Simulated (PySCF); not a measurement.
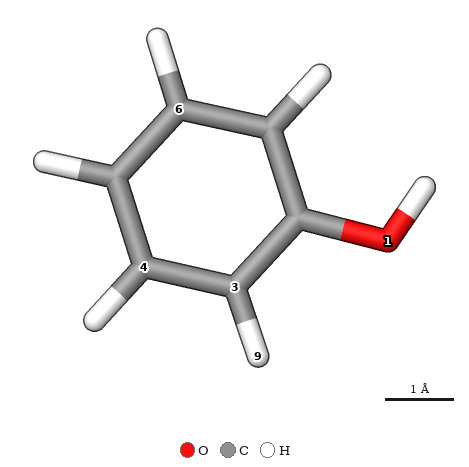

The input geometry (stick view, seen on its broad side; atoms are numbered from 1 in the order of the input). Bond lengths as drawn: C–C 1.38 to 1.39 Å, C–H 1.08 Å, C–O 1.36 Å and H–O 0.96 Å.

## C₆H₆O: spin–spin coupling calculation

System: C₆H₆O (phenol), SMILES Oc1ccccc1.
Method: PBE0/3-21G indirect spin-spin coupling, non-relativistic, gas phase (PySCF 2.14.0).

The geometry comes from this level: GFN2-xTB. It belongs to a series of runs on one base structure; here: PBE0/3-21G; level_shift 0.2. Figures and captions count atoms from 1; the log counts them from 0 in places.

### Input
```
{"job": {"kind": "j", "xc": "PBE0", "basis": "3-21G", "scf": {"level_shift": 0.2}}, "charge": 0, "multiplicity": 1}
O      2.482516    -0.177734     0.008726
C      1.123625    -0.094362     0.001783
C      0.392235    -1.277773    -0.031338
C     -0.987939    -1.232248    -0.037857
C     -1.651392    -0.016101    -0.010953
C     -0.924080     1.160145     0.022143
C      0.459102     1.125790     0.027693
H      2.863970     0.708155     0.033184
H      0.925397    -2.215051    -0.049124
H     -1.551056    -2.153097    -0.065783
H     -2.730226     0.013696    -0.013898
H     -1.433997     2.112082     0.043771
H      1.027457     2.046985     0.053926
```

The first line tells a small driver script what to run in PySCF; the rest is the geometry in Å.

Machine: 1 CPU thread, shared host.

Launched with:
```bash
OMP_NUM_THREADS=1 python <driver script> task.json out
```

### What the program printed
```
final grid: 110688 points
cycle   1  E = -305.3544537475  dE =  1.224e+00  |g| = 5.333e-01  |ddm| = 4.087e+00
cycle   2  E = -305.3783289222  dE = -2.388e-02  |g| = 4.809e-01  |ddm| = 1.059e+00
cycle   3  E = -305.4158287636  dE = -3.750e-02  |g| = 5.736e-02  |ddm| = 3.881e-01
cycle   4  E = -305.4165774244  dE = -7.487e-04  |g| = 1.650e-02  |ddm| = 8.899e-02
cycle   5  E = -305.4166434393  dE = -6.601e-05  |g| = 4.311e-03  |ddm| = 2.440e-02
cycle   6  E = -305.4166467566  dE = -3.317e-06  |g| = 1.602e-03  |ddm| = 5.958e-03
cycle   7  E = -305.4166473522  dE = -5.955e-07  |g| = 3.865e-04  |ddm| = 1.943e-03
cycle   8  E = -305.4166473946  dE = -4.241e-08  |g| = 1.152e-04  |ddm| = 6.814e-04
cycle   9  E = -305.4166474006  dE = -6.007e-09  |g| = 2.980e-05  |ddm| = 2.079e-04
cycle  10  E = -305.4166474015  dE = -9.146e-10  |g| = 1.244e-05  |ddm| = 7.503e-05
level shift removed, Fock matrix diagonalised once more
converged SCF energy = -305.4166474015

Indirect spin-spin couplings (Hz)
  i      j    bonds     total        FC       PSO       DSO        SD
  0 O    1 C    1     15.418    12.703     2.873    -0.158         -
  0 O    2 C    2     -8.614    -9.228     0.610     0.004         -
  0 O    3 C    3     -1.630    -1.550    -0.124     0.045         -
  0 O    4 C    4     -0.512    -0.673     0.120     0.041         -
  0 O    5 C    3      1.291     1.326    -0.081     0.046         -
  0 O    6 C    2      1.975     0.706     1.255     0.014         -
  0 O    7 H    1    -44.224   -34.988    -8.595    -0.641         -
  0 O    8 H    3     -0.791    -0.940     0.184    -0.035         -
  0 O    9 H    4     -0.993    -1.103    -0.073     0.183         -
  0 O   10 H    5      0.308     0.136    -0.020     0.192         -
  0 O   12 H    3     -0.246    -0.658     0.400     0.012         -
  1 C    2 C    1     63.152    67.107    -4.266     0.312         -
  1 C    3 C    2     -1.946    -1.904    -0.062     0.020         -
  1 C    4 C    3      7.422     7.144     0.254     0.024         -
  1 C    5 C    2     -2.879    -2.832    -0.067     0.020         -
  1 C    6 C    1     55.567    59.643    -4.387     0.311         -
  1 C    7 H    2     -1.988    -0.862    -0.716    -0.410         -
  1 C    8 H    2     -5.622    -4.668    -0.808    -0.146         -
  1 C    9 H    3      6.664     7.024     0.063    -0.423         -
  1 C   10 H    4     -2.329    -2.113     0.156    -0.373         -
  1 C   11 H    3      6.156     6.511     0.067    -0.423         -
  1 C   12 H    2     -4.466    -3.431    -0.872    -0.163         -
  2 C    3 C    1     57.579    62.117    -4.786     0.248         -
  2 C    4 C    2     -4.622    -4.489    -0.122    -0.010         -
  2 C    5 C    3      6.419     6.283     0.133     0.003         -
  2 C    6 C    2     -0.901    -0.975     0.073     0.001         -
  2 C    7 H    3      5.841     6.541     0.016    -0.716         -
  2 C    8 H    1    115.834   114.220     0.538     1.075         -
  2 C    9 H    2     -3.172    -2.007    -0.875    -0.291         -
  2 C   10 H    3      5.636     6.074     0.053    -0.490         -
  2 C   11 H    4     -2.507    -2.206     0.128    -0.430         -
  2 C   12 H    3      3.150     3.495     0.150    -0.495         -
  3 C    4 C    1     55.312    59.645    -4.573     0.239         -
  3 C    5 C    2     -3.607    -3.558    -0.036    -0.013         -
  3 C    6 C    3      6.235     6.091     0.141     0.003         -
  3 C    7 H    4      1.059     1.382     0.129    -0.452         -
  3 C    8 H    2     -4.197    -3.005    -0.873    -0.318         -
  3 C    9 H    1    113.474   112.126     0.361     0.987         -
  3 C   10 H    2     -3.105    -1.932    -0.850    -0.322         -
  3 C   11 H    3      5.977     6.416     0.063    -0.503         -
  3 C   12 H    4     -1.879    -1.607     0.162    -0.434         -
  4 C    5 C    1     55.949    60.391    -4.681     0.239         -
  4 C    6 C    2     -4.324    -4.174    -0.141    -0.009         -
  4 C    7 H    5     -0.574    -0.336     0.094    -0.332         -
  4 C    8 H    3      5.522     5.971     0.045    -0.494         -
  4 C    9 H    2     -3.461    -2.312    -0.831    -0.318         -
  4 C   10 H    1    114.049   112.517     0.540     0.991         -
  4 C   11 H    2     -3.786    -2.610    -0.854    -0.322         -
  4 C   12 H    3      4.974     5.436     0.027    -0.489         -
  5 C    6 C    1     56.599    60.963    -4.613     0.250         -
  5 C    7 H    4     -0.268    -0.104     0.104    -0.268         -
  5 C    8 H    4     -2.065    -1.792     0.164    -0.437         -
  5 C    9 H    3      6.039     6.476     0.066    -0.503         -
  5 C   10 H    2     -3.129    -1.936    -0.868    -0.324         -
  5 C   11 H    1    113.139   111.774     0.378     0.988         -
  5 C   12 H    2     -4.571    -3.389    -0.892    -0.290         -
  6 C    7 H    3      1.241     1.650    -0.611     0.202         -
  6 C    8 H    3      3.485     3.826     0.156    -0.498         -
  6 C    9 H    4     -2.415    -2.120     0.136    -0.430         -
  6 C   10 H    3      5.778     6.216     0.051    -0.490         -
  6 C   11 H    2     -3.306    -2.193    -0.825    -0.288         -
  6 C   12 H    1    110.657   108.819     0.735     1.102         -
  7 H    8 H    4     -1.903     0.064     0.720    -2.687         -
  7 H    9 H    5     -0.664     0.474     0.587    -1.725         -
  7 H   10 H    6     -0.731     0.150     0.484    -1.365         -
  7 H   11 H    5     -0.488     0.048     0.351    -0.887         -
  7 H   12 H    4      1.487    -0.011    -0.906     2.403         -
  8 H    9 H    3      6.794     7.164    -0.034    -0.336         -
  8 H   10 H    4     -0.918     0.271     0.639    -1.828         -
  8 H   11 H    5     -0.513     0.677     0.657    -1.848         -
  8 H   12 H    4      0.215     1.482     0.699    -1.966         -
  9 H   10 H    3      6.009     6.408    -0.020    -0.378         -
  9 H   11 H    4     -0.600     0.604     0.654    -1.857         -
  9 H   12 H    5     -0.594     0.600     0.647    -1.841         -
 10 H   11 H    3      6.147     6.557    -0.028    -0.383         -
 10 H   12 H    4     -0.995     0.195     0.623    -1.813         -
 11 H   12 H    3      6.511     6.850    -0.078    -0.261         -
```

### Key numbers

```tsv
quantity	value
outcome	converged
total energy	−305.416647 hartree
HOMO	−6.25 eV
LUMO	0.28 eV
dipole moment	1.51 D
wall time	10 s
peak memory	0.48 GiB
```

### Notes

Settings noted for this run: PBE0/3-21G; level_shift 0.2.

Hardware: one thread of Arm Neoverse N1. The machine was shared with other jobs.
